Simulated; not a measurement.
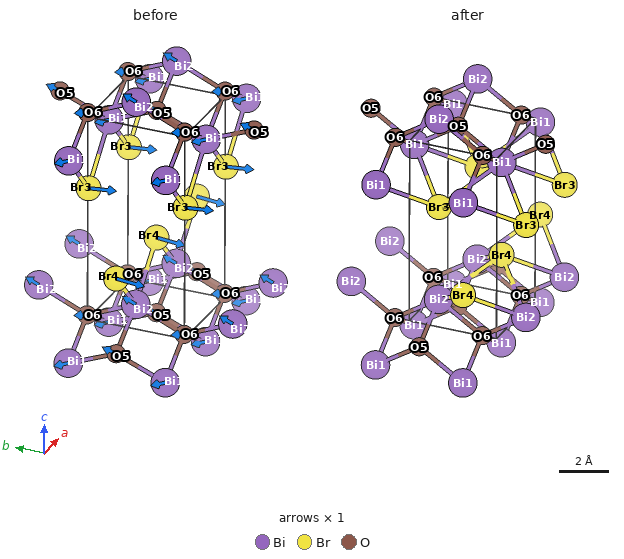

The structure of crystalline BiBrO (built on the AlClO-59 type type) before (left) and after (right) a relaxation, at one scale. The blue arrows give the displacements (the part carried along by the change of the cell is left out), at their true length.

The picture is a ball-and-stick view of the cell of the calculation, seen from a free direction.

Case: shaken.

These are results of an electronic-structure code, DFT, PBEsol, plane waves, PAW, not measurements. (plane-wave cutoff 420 eV; k-point mesh 4 × 4 × 2; occupations fermi dirac; smearing width 0.05 eV; no spin polarisation; cell and atoms relaxed; force threshold 0.01 eV/Å; at most 120 steps)

Q: Describe what moved and what it gained.

A: The energy falls by 182 meV per atom in 18 accepted moves (20 points after the start). The largest force component goes from 0.34 to 0.0033 eV/Å. The pressure goes from −0.63 to −0.01 GPa. At 2 points the geometry stayed and the basis and grid were re-selected for the new cell (energy shift of 2.5 meV per atom at most each time). The largest moves relative to the cell, 1.31 Å, are those of Br3 and Br4. Br4 goes along −b. Largest moves by element: Br 1.31 Å, Bi 0.71 Å, O 0.69 Å. The volume changes by −20.8 %, with a 3.978 → 3.905 Å (−1.9 %), b 4.317 → 3.905 Å (−9.5 %), c 9.321 → 8.317 Å (−10.8 %), α 89.8° → 90.0°, β 89.7° → 90.0°, γ 91.4° → 90.0°. Among the contacts that change: Bi1–Br3 5.282 → 3.164 Å, Bi2–Br4 5.234 → 3.164 Å, Bi2–Br4 (another image) 5.182 → 3.164 Å, Bi1–Br3 (another image) 5.153 → 3.164 Å. New bonds form: Bi1–Br3 (5.15 → 3.16 Å), Bi1–Br3 (5.28 → 3.16 Å), Bi2–Br4 (5.18 → 3.16 Å), Bi2–Br4 (5.23 → 3.16 Å). Bond angles that change, for instance: Br3–Bi1–O5 104.5° → 141.5°, Br4–Bi2–O6 106.4° → 141.5°, Br4–Bi2–O6 107.4° → 141.5°. The space group (tolerance 0.01 Å) goes from P1 (No. 1) to P4/nmm (No. 129).

Limits of the set-up: layers or molecules are held without a dispersion correction, so any spacing between them is unreliable.

The PBEsol relaxation behind this (6 atoms in its input) took 1.7 min of wall time on 2 threads of Arm Neoverse V2, with a peak memory of 0.41 GiB. Command: `dft run input.yaml --threads 2 --pin off --max-ram 2211MiB --backend cpu --events-out ev --progress --plain --runs-dir out`. The host was shared with other jobs. The program was a development build.
